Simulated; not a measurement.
# Run report: GeH₄, geometry relaxation (part 2 of 2)

GeH₄ (C2/c, 10 atoms in the cell); DFT with PBEsol, PAW plane waves, no spin polarisation; cutoff 420 eV, 6×6×6 k-mesh, Fermi–Dirac smearing. The structure is a generated one, with these elements put on the sites of a known structure type; it need not be a known phase.

```
SCF converged after 2 iterations
Free energy (F): -8630.849190 eV
Harris-Foulkes:  -8630.849190 eV  (|F-HF|=1.25e-8)
Internal energy: -8630.849190 eV  (E = F + TS)
E sigma→0 (E₀):  -8630.849190 eV
Fermi energy:    1.105791 eV
--- Per-component energies (eV) ---
  E_band       = -525.654800
  E_kinetic    = 325.416506
  E_local      = -6190.466238  (includes V_loc(G=0)·N_el)
  E_nonlocal   = 856.885250
  E_hartree    = 2668.842067
  E_xc         = -216.840546
  E_vxc        = -216.409793  (∫ρ·V_xc dr)
  E_paw        = -3966.043826  (= ΣΔE_a)
  E_vpaw       = -638.752842  (= ΣTr[D̂ρ^β])
  E_aug_tail   = -0.009415  (compensation charges beyond the density's cutoff)
  E_ewald      = -2110.468861
  E_core_change = 1.835872  (= ΣΔE_core)
  E_smearing   = -0.000000  (= −TS)
  E_closure    = 0.000000  (closes the sum)
  Σ components = -8630.849190   (vs F -8630.849190, Δ=0.00e0)
--- Forces (eV/Å), atoms counted from 1 ---
  atom   1  Ge     0.00000000     0.00515738     0.00000000
  atom   2  Ge    -0.00000000    -0.00515738    -0.00000000
  atom   3  H      0.00548389    -0.00755971     0.00540176
  atom   4  H     -0.00548389    -0.00755971    -0.00540176
  atom   5  H     -0.00548389     0.00755971    -0.00540176
  atom   6  H      0.00548389     0.00755971     0.00540176
  atom   7  H     -0.00228527     0.00474571    -0.00547973
  atom   8  H      0.00228527     0.00474571     0.00547973
  atom   9  H      0.00228527    -0.00474571     0.00547973
  atom  10  H     -0.00228527    -0.00474571    -0.00547973
  max |Σ_I F_I| component: 1.73e-18 eV/Å
--- Stress (GPa, compression-positive) ---
        0.195150       0.000000       0.109230
        0.000000       0.248549      -0.000000
        0.109231      -0.000000       0.073143
  P = ⅓ Tr σ = 0.1723 GPa (1.723 kbar)
--- Band table (eV; the first three rows and the last of 68) ---
  k-point 0: bands = ["-22.9681", "-22.9673", "-22.9666", "-22.9664", "-22.9655", "-22.9651", "-22.8929", "-22.8924", "-22.8916", "-22.8910", "-9.3359", "-8.5477", "-3.9874", "-2.1730", "-1.9629", "-1.9040", "-1.8326", "-1.6506", "3.8283", "4.7466", "6.1732", "6.4705", "6.8281", "7.0690", "7.7596", "7.9505", "8.6349", "8.9459"]
  k-point 1: bands = ["-22.9681", "-22.9672", "-22.9668", "-22.9663", "-22.9655", "-22.9652", "-22.8929", "-22.8924", "-22.8916", "-22.8910", "-9.2936", "-8.6156", "-3.8446", "-2.1516", "-2.0186", "-1.9502", "-1.8555", "-1.7173", "3.9934", "4.7766", "6.2094", "6.3673", "6.7574", "7.0846", "7.6232", "8.0177", "8.4431", "8.7379"]
  k-point 2: bands = ["-22.9679", "-22.9672", "-22.9669", "-22.9664", "-22.9654", "-22.9652", "-22.8928", "-22.8925", "-22.8915", "-22.8912", "-9.1723", "-8.7859", "-3.4601", "-2.4036", "-2.0916", "-1.9197", "-1.9145", "-1.7988", "4.3989", "4.8360", "6.1797", "6.2902", "6.6041", "6.7982", "7.3688", "7.9783", "8.6035", "8.9537"]
  k-point 67: bands = ["-22.9684", "-22.9681", "-22.9670", "-22.9660", "-22.9658", "-22.9656", "-22.8927", "-22.8920", "-22.8895", "-22.8889", "-8.5974", "-8.2500", "-3.8174", "-3.0586", "-2.9760", "-2.7820", "-2.6174", "-1.9255", "4.6660", "5.0454", "5.2094", "5.3392", "6.1030", "6.9182", "7.1130", "7.7228", "8.5978", "10.4451"]
--- Relaxed structure (8 steps of the walk, 8 accepted, 0 SCFs on fresh bases) ---
  F+E_penalty+E_count = -8630.84919003 eV   max|allowed force component| = 7.560e-3 eV/Å
  atoms:
    - { symbol: Ge, position: [0.9147575858775545, 0.7500000000000001, 0.7500000000000001] }
    - { symbol: Ge, position: [0.08524241412244554, 0.24999999999999997, 0.25] }
    - { symbol: H, position: [0.9517669177840151, 0.4696811731679622, 0.8121134820187909] }
    - { symbol: H, position: [0.29419922663484394, 0.03031882683203777, 0.6878865179812094] }
    - { symbol: H, position: [0.04823308221598452, 0.5303188268320377, 0.18788651798120937] }
    - { symbol: H, position: [0.7058007733651561, 0.9696811731679623, 0.31211348201879074] }
    - { symbol: H, position: [0.731382144866352, 0.638756199197161, 0.5860114573243698] }
    - { symbol: H, position: [0.6786374029935605, 0.8612438008028389, 0.9139885426756303] }
    - { symbol: H, position: [0.268617855133648, 0.3612438008028388, 0.4139885426756305] }
    - { symbol: H, position: [0.3213625970064396, 0.13875619919716115, 0.08601145732436954] }
--- Löwdin populations: 10 sites ---
  site symbol       q [e]
     0     Ge     13.7440
     1     Ge     13.7440
     2      H      1.0397
     3      H      1.0397
     4      H      1.0397
     5      H      1.0397
     6      H      1.0428
     7      H      1.0428
     8      H      1.0428
     9      H      1.0428
  spilling = 0.005064 (of n_electrons = 36.000000)
--- Bader charges: 10 sites ---
  site symbol  charge [e]  shift [e]
     0     Ge      1.1554     0.0245
     1     Ge      1.1555     0.0245
     2      H     -0.2873     0.0061
     3      H     -0.2874     0.0061
     4      H     -0.2874     0.0061
     5      H     -0.2874     0.0061
     6      H     -0.2903     0.0061
     7      H     -0.2904     0.0061
     8      H     -0.2904     0.0061
     9      H     -0.2904     0.0061
  estimated error of the sums over rays = 3.3e-4 e
```

Trajectory as extended XYZ (Å, eV, eV/Å), 8 frames, from step=1 to step=8
```
10
Lattice="0.0000 4.2522 0.0000 4.1491 -2.1261 0.0000 -0.1432 2.1261 -7.1417" Properties=species:S:1:pos:R:3:forces:R:3 step=1 energy=-8630.62409
Ge    3.0044    3.9367   -5.3563    0.0000   0.4040   0.0000
Ge    1.0015    0.3155   -1.7854    0.0000  -0.4040   0.0000
H     1.7557    4.8734   -5.7384    0.7575  -0.5691   0.1930
H     0.1039    2.7473   -4.9742   -0.7575  -0.5691  -0.1930
H     2.2501   -0.6212   -1.4034   -0.7575   0.5691  -0.1930
H     3.9019    1.5048   -2.1675    0.7575   0.5691   0.1930
H     2.6006    3.0369   -4.1172    0.2120   0.3535  -0.5504
H     3.4081    3.0369   -6.5954   -0.2120   0.3535   0.5504
H     1.4052    1.2153   -3.0245   -0.2120  -0.3535   0.5504
H     0.5977    1.2153   -0.5463    0.2120  -0.3535  -0.5504
10
Lattice="0.0000 4.2522 0.0000 4.1491 -2.1261 0.0000 -0.1432 2.1261 -7.1417" Properties=species:S:1:pos:R:3:forces:R:3 step=2 energy=-8630.84455
Ge    3.0044    3.8979   -5.3563    0.0000   0.0164   0.0000
Ge    1.0015    0.3543   -1.7854    0.0000  -0.0164   0.0000
H     1.8121    4.7922   -5.7460    0.0628  -0.0703   0.0395
H     0.0476    2.6661   -4.9666   -0.0628  -0.0703  -0.0395
H     2.1937   -0.5400   -1.3957   -0.0628   0.0703  -0.0395
H     3.9583    1.5861   -2.1752    0.0628   0.0703   0.0395
H     2.6324    3.0020   -4.1589   -0.0056   0.0614  -0.0753
H     3.3764    3.0020   -6.5537    0.0056   0.0614   0.0753
H     1.3735    1.2502   -2.9829    0.0056  -0.0614   0.0753
H     0.6295    1.2502   -0.5880   -0.0056  -0.0614  -0.0753
10
Lattice="0.0000 4.2522 0.0000 4.1491 -2.1261 0.0000 -0.1432 2.1261 -7.1417" Properties=species:S:1:pos:R:3:forces:R:3 step=3 energy=-8630.84793
Ge    3.0044    3.8960   -5.3563    0.0000  -0.0037   0.0000
Ge    1.0015    0.3562   -1.7854    0.0000   0.0037   0.0000
H     1.8113    4.7799   -5.7392   -0.0014   0.0089  -0.0138
H     0.0483    2.6538   -4.9734    0.0014   0.0089   0.0138
H     2.1945   -0.5277   -1.4026    0.0014  -0.0089   0.0138
H     3.9575    1.5984   -2.1683   -0.0014  -0.0089  -0.0138
H     2.6190    3.0071   -4.1661    0.0026  -0.0075   0.0041
H     3.3897    3.0071   -6.5466   -0.0026  -0.0075  -0.0041
H     1.3868    1.2451   -2.9757   -0.0026   0.0075  -0.0041
H     0.6161    1.2451   -0.5952    0.0026   0.0075   0.0041
10
Lattice="0.0000 4.2522 0.0000 4.1491 -2.1261 0.0000 -0.1432 2.1261 -7.1417" Properties=species:S:1:pos:R:3:forces:R:3 step=4 energy=-8630.84816
Ge    3.0044    3.8945   -5.3563    0.0000   0.0006   0.0000
Ge    1.0015    0.3577   -1.7854    0.0000  -0.0006   0.0000
H     1.8134    4.7798   -5.7442    0.0003   0.0011  -0.0048
H     0.0463    2.6537   -4.9685   -0.0003   0.0011   0.0048
H     2.1924   -0.5276   -1.3976   -0.0003  -0.0011   0.0048
H     3.9595    1.5985   -2.1733    0.0003  -0.0011  -0.0048
H     2.6192    3.0043   -4.1666   -0.0042  -0.0014   0.0004
H     3.3895    3.0043   -6.5460    0.0042  -0.0014  -0.0004
H     1.3866    1.2479   -2.9752    0.0042   0.0014  -0.0004
H     0.6163    1.2479   -0.5957   -0.0042   0.0014   0.0004
10
Lattice="0.0000 4.2522 0.0000 4.1491 -2.1261 0.0000 -0.1432 2.1261 -7.1417" Properties=species:S:1:pos:R:3:forces:R:3 step=5 energy=-8630.84836
Ge    3.0044    3.8939   -5.3563    0.0000   0.0032   0.0000
Ge    1.0015    0.3583   -1.7854    0.0000  -0.0032   0.0000
H     1.8159    4.7798   -5.7514    0.0015  -0.0027  -0.0006
H     0.0438    2.6538   -4.9612   -0.0015  -0.0027   0.0006
H     2.1899   -0.5277   -1.3903   -0.0015   0.0027   0.0006
H     3.9620    1.5984   -2.1805    0.0015   0.0027  -0.0006
H     2.6140    3.0032   -4.1684   -0.0064   0.0011  -0.0015
H     3.3947    3.0032   -6.5442    0.0064   0.0011   0.0015
H     1.3918    1.2490   -2.9733    0.0064  -0.0011   0.0015
H     0.6111    1.2490   -0.5975   -0.0064  -0.0011  -0.0015
10
Lattice="0.0000 4.2522 0.0000 4.1491 -2.1261 0.0000 -0.1432 2.1261 -7.1417" Properties=species:S:1:pos:R:3:forces:R:3 step=6 energy=-8630.84895
Ge    3.0044    3.8918   -5.3563    0.0000   0.0084   0.0000
Ge    1.0015    0.3604   -1.7854    0.0000  -0.0084   0.0000
H     1.8260    4.7781   -5.7824    0.0080  -0.0110   0.0081
H     0.0336    2.6520   -4.9302   -0.0080  -0.0110  -0.0081
H     2.1798   -0.5259   -1.3594   -0.0080   0.0110  -0.0081
H     3.9722    1.6002   -2.2115    0.0080   0.0110   0.0081
H     2.5858    2.9999   -4.1781   -0.0062   0.0066  -0.0074
H     3.4229    2.9999   -6.5345    0.0062   0.0066   0.0074
H     1.4200    1.2523   -2.9637    0.0062  -0.0066   0.0074
H     0.5829    1.2523   -0.6072   -0.0062  -0.0066  -0.0074
10
Lattice="0.0000 4.2522 0.0000 4.1491 -2.1261 0.0000 -0.1432 2.1261 -7.1417" Properties=species:S:1:pos:R:3:forces:R:3 step=7 energy=-8630.84919
Ge    3.0044    3.8897   -5.3563    0.0000   0.0052   0.0000
Ge    1.0015    0.3625   -1.7854    0.0000  -0.0052   0.0000
H     1.8324    4.7751   -5.7999    0.0055  -0.0075   0.0054
H     0.0273    2.6490   -4.9127   -0.0055  -0.0075  -0.0054
H     2.1734   -0.5229   -1.3418   -0.0055   0.0075  -0.0054
H     3.9786    1.6031   -2.2290    0.0055   0.0075   0.0054
H     2.5663    2.9978   -4.1851   -0.0023   0.0047  -0.0055
H     3.4424    2.9978   -6.5275    0.0023   0.0047   0.0055
H     1.4395    1.2544   -2.9566    0.0023  -0.0047   0.0055
H     0.5634    1.2544   -0.6143   -0.0023  -0.0047  -0.0055
10
Lattice="0.0000 4.2522 0.0000 4.1491 -2.1261 0.0000 -0.1432 2.1261 -7.1417" Properties=species:S:1:pos:R:3:forces:R:3 step=8 energy=-8630.84919
Ge    3.0044    3.8897   -5.3563    0.0000   0.0052   0.0000
Ge    1.0015    0.3625   -1.7854    0.0000  -0.0052   0.0000
H     1.8324    4.7751   -5.7999    0.0055  -0.0076   0.0054
H     0.0273    2.6490   -4.9127   -0.0055  -0.0076  -0.0054
H     2.1734   -0.5229   -1.3418   -0.0055   0.0076  -0.0054
H     3.9786    1.6031   -2.2290    0.0055   0.0076   0.0054
H     2.5663    2.9978   -4.1851   -0.0023   0.0047  -0.0055
H     3.4424    2.9978   -6.5275    0.0023   0.0047   0.0055
H     1.4395    1.2544   -2.9566    0.0023  -0.0047   0.0055
H     0.5634    1.2544   -0.6143   -0.0023  -0.0047  -0.0055
```

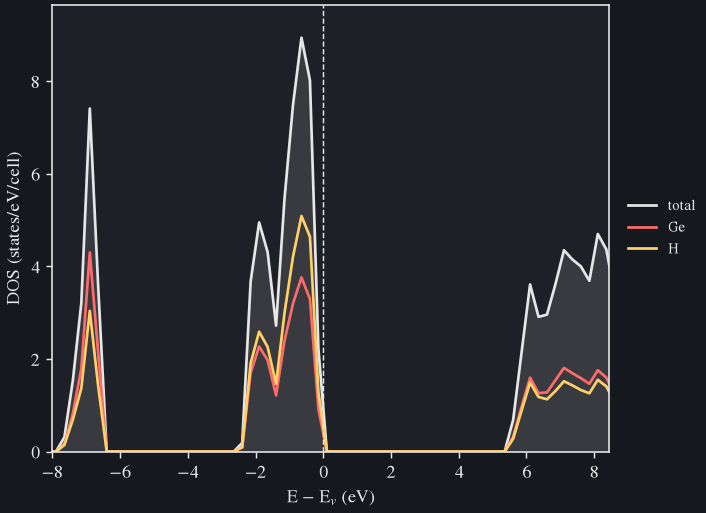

*Density of states (projected on Löwdin-orthogonalised atomic shells), with energies from the valence-band top.*

There is a gap of 5.44 eV on the k-point mesh.

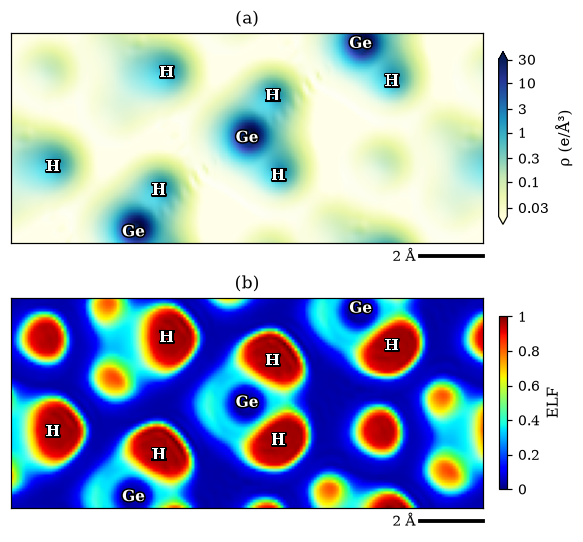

*(a) valence pseudo-density; (b) electron localisation function on the (111) plane of the conventional cell.*

The section cuts through Ge and H sites. Ge–H (1.53 Å): the density is about 1.1 e/Å³ at the midpoint, with its minimum of 0.92 e/Å³ about 0.9 Å from Ge; the ELF climbs to about 1 towards the hydrogen. The density dies away to nearly zero in the voids. In a PAW calculation such maps are meaningful between the atoms, not at the nuclei.

This output came from the following input.

The input
```yaml
crystal:
  lattice:
    - [0.0, 4.25218, 0.0]
    - [4.14906, -2.12609, 0.0]
    - [-0.143244, 2.12609, -7.141737]
  atoms:
    - { symbol: Ge, position: [0.9258, 0.75, 0.75] }
    - { symbol: Ge, position: [0.0742, 0.25, 0.25] }
    - { symbol: H, position: [0.9698, 0.4509, 0.8035] }
    - { symbol: H, position: [0.3224, 0.0491, 0.6965] }
    - { symbol: H, position: [0.0302, 0.5491, 0.1965] }
    - { symbol: H, position: [0.6776, 0.9509, 0.3035] }
    - { symbol: H, position: [0.7493, 0.6467, 0.5765] }
    - { symbol: H, position: [0.6791, 0.8533, 0.9235] }
    - { symbol: H, position: [0.2507, 0.3533, 0.4235] }
    - { symbol: H, position: [0.3209, 0.1467, 0.0765] }
  symmetry: { tolerance: 0.0003 }
kpoints:
  mp_grid: { grid: [6, 6, 6], shift: [0, 0, 0] }
magnetization:
  spin_polarized: false
scf:
  occupations: { method: fermi_dirac }
  lower_state_search: "off"
hamiltonian:
  pseudopotentials: { kind: paw }
  xc: pbesol
basis:
  ecutwfc: 420
  fft_grid_basis: typed
relax:
  max_steps: 40
output:
  forces: true
  stress: true
  eigenvalues: true
  bader: true
  populations: true
  elf: true
  write_potential: true
  volumetric_format: npy
  dos:
    e_range: [-12, 8]
    de: 0.05
    projected: { site_lists: { Ge: [Ge], H: [H] } }
  write_density: true
checkpoint:
  read: saved_state
```

Run as:
```bash
dft run input.yaml --threads 2 --pin off --max-ram 3584MiB --backend cpu --events-out ev --progress --plain --runs-dir out
```

Results in brief

```csv
quantity,value
outcome,converged
space group (tolerance 0.01 Å),C2/c (15)
electrons treated,36
free energy,−8630.8492 eV
Fermi energy,1.106 eV
gap on the k-point mesh,5.44 eV
pressure,0.17 GPa
final volume,126.00 Å³
largest force (length of the vector) at the end,0.011 eV/Å
final cell,"a = 4.252 Å, b = 4.662 Å, c = 7.453 Å, α = 98.46°, β = 73.42°, γ = 117.13°"
hardware,"2 threads of Intel Xeon (Sapphire Rapids), 64 GiB of memory available, shared host"
wall time,76 s (CPU time 2.5 min)
peak memory,0.54 GiB
```

Remarks

Warnings of the run: the SCF threshold is looser than advised for the printed stress.
